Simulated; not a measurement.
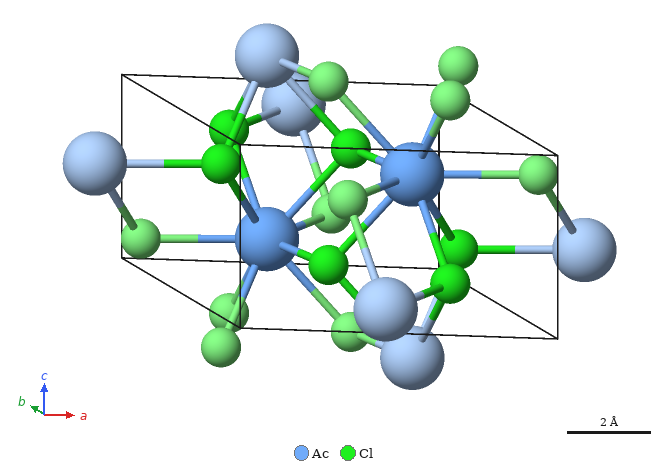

A ball-and-stick picture of a crystal structure, seen slightly off an axis. The conventional unit cell is outlined; an atom on or near a face, edge or corner is repeated at each equivalent position. Atoms outside the box are added where they are bonded to one inside, in fainter colours.

AcCl3, space group P6_3/m (No. 176), a = 7.766 Å, b = 7.766 Å, c = 4.569 Å, α = 90.00°, β = 90.00°, γ = 120.00°. The model was built from a structure type known for this compound. Earlier steps of the study, as a rule a relaxation of our own, may have changed the cell and positions, so they can lie some per cent off the listed ones. The program was used for an electronic-structure calculation on it.

This one geometry was computed with an electronic-structure code (DFT, plane waves, PAW) at five levels of theory: LDA, PBE, PBEsol, r2SCAN and PBE with spin-orbit coupling.

Q: Which level gives the highest pressure at this volume, and what does that say about its equilibrium volume?

A: Highest: PBE (0.0 GPa), r2SCAN (-0.4 GPa) and PBE with spin-orbit coupling (-0.1 GPa), which points to the largest equilibrium volume. Lowest, with the smallest volume: LDA (-3.8 GPa). Levels within 0.5 GPa of each other can't be told apart.

Q: How does the band gap change with the level of theory?

A: LDA: a gap of 4.83 eV on the k-mesh; PBEsol: a gap of 4.94 eV on the k-mesh; PBE with spin-orbit coupling: a gap of 5.05 eV on the k-mesh; PBE: a gap of 5.08 eV, indirect; r2SCAN: a gap of 5.61 eV on the k-mesh.

Q: Collect the results in a table.

A:
| level | cutoff (eV) | k-mesh of the run's cell | gap (eV) | pressure (GPa) |
| --- | --- | --- | --- | --- |
| LDA | 600 | 4×4×6 | 4.83 | -3.8 |
| PBE | 600 | 4×4×6 | 5.08 | 0.0 |
| PBEsol | 600 | 4×4×6 | 4.94 | -2.3 |
| r2SCAN | 600 | 4×4×6 | 5.61 | -0.4 |
| PBE with spin-orbit coupling | 600 | 4×4×6 | 5.05 | -0.1 |

Gaps are taken on the k-mesh, the band path or extra points of each run.

Wall time of the runs with 8 atoms in the input: LDA single point, 13 s; PBEsol single point, 13 s; r2SCAN single point, 25 s; PBE single point, 75 s; PBE single point with spin-orbit coupling, 2.1 min. They ran on 4 threads of Arm Neoverse V1. Launch command: `dft run input.yaml --threads 4 --pin off --max-ram 8192MiB --backend cpu --events-out ev --progress --plain --runs-dir out`. Each time covers all that its run computed. The hosts were shared, and the program was a development build.
